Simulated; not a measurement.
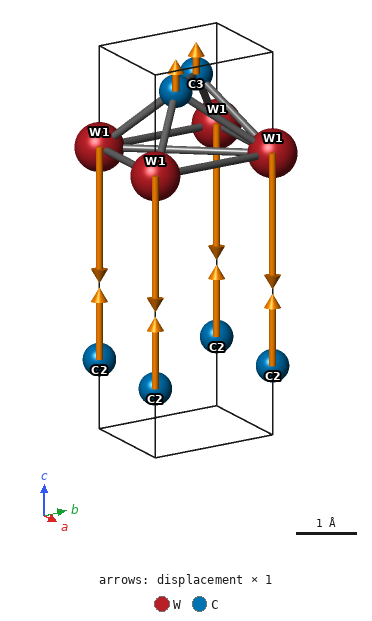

A relaxation of solid WC3 (a generated structure, set up in P6mm) (coarse preliminary run). The starting structure is drawn; orange arrows show the displacements (the part carried along by the change of the cell is left out), at their true length.

The picture is a ball-and-stick view of the cell of the calculation, seen slightly off an axis.

The calculation used DFT PBE, scalar-relativistic, plane waves, PAW.

Input file:
```yaml
crystal:
  lattice:
    - [2.96742933, 0.0, 0.0]
    - [-1.48371466, 2.56986918, 0.0]
    - [0.0, 0.0, 6.5285262]
  atoms:
    - { symbol: W, position: [0.0, 0.0, 0.73570894] }
    - { symbol: C, position: [0.0, 0.0, 0.18064626] }
    - { symbol: C, position: [0.33333333, 0.66666667, 0.9124668] }
    - { symbol: C, position: [0.66666667, 0.33333333, 0.9124668] }
basis:
  ecutwfc: 420
kpoints:
  mp_grid: { grid: [6, 6, 4] }
hamiltonian:
  xc: pbe
scf:
  occupations: { method: gaussian, width: 0.1 }
  lower_state_search: "off"
output:
  forces: true
  stress: true
  eigenvalues: true
relax:
  adjacent_minimum: "off"
  f_tol: 0.04
  max_steps: 70
  cell: { stress_tol: 0.4 }
```

Run as
```bash
dft run input.yaml --threads 1 --pin off --max-ram 2560MiB --backend cpu --events-out ev --progress --plain --runs-dir out
```

Atoms of which element are displaced furthest, and by how much?

Tungsten: up to 2.32 Å, against 1.23 Å for carbon.

What happened in the run?

W1 moves most relative to the cell: 2.32 Å along −c. Largest moves by element: W 2.32 Å, C 1.23 Å. Cell: a = b 2.967 → 2.543 Å (−14.3 %), c 6.529 → 10.134 Å (+55.2 %). Volume +14.0 %. Near-neighbour distances that change, for instance: W1–C3 2.066 → 4.888 Å, W1–C2 3.624 → 2.070 Å, W1–W1 2.967 → 2.543 Å, C3–C4 1.713 → 1.468 Å. New near contacts form: W1–C2 (3.62 → 2.07 Å). Near contacts open: W1–C3 (2.07 → 4.89 Å), W1–C4 (2.07 → 4.89 Å). The space group stays P6mm (No. 183). Over 25 accepted moves (30 points after the start) the energy falls by 1972 meV per atom. The largest force component goes from 6 to 0.0091 eV/Å. The pressure goes from 13.47 to 0.10 GPa. The line search rejected the trial step at point 25 of the run, counted from 0. The SCF was repeated 4 times at an unchanged geometry on a basis and grid sized afresh for the cell, which shifted the energy by 24.5 meV per atom at most.

The PBE cell relaxation behind this (4 atoms in its input) took 58 s (wall time) on one thread of Arm Neoverse V2, with a peak memory of 0.32 GiB. The host was shared, so the time is rough. The program was a development build.
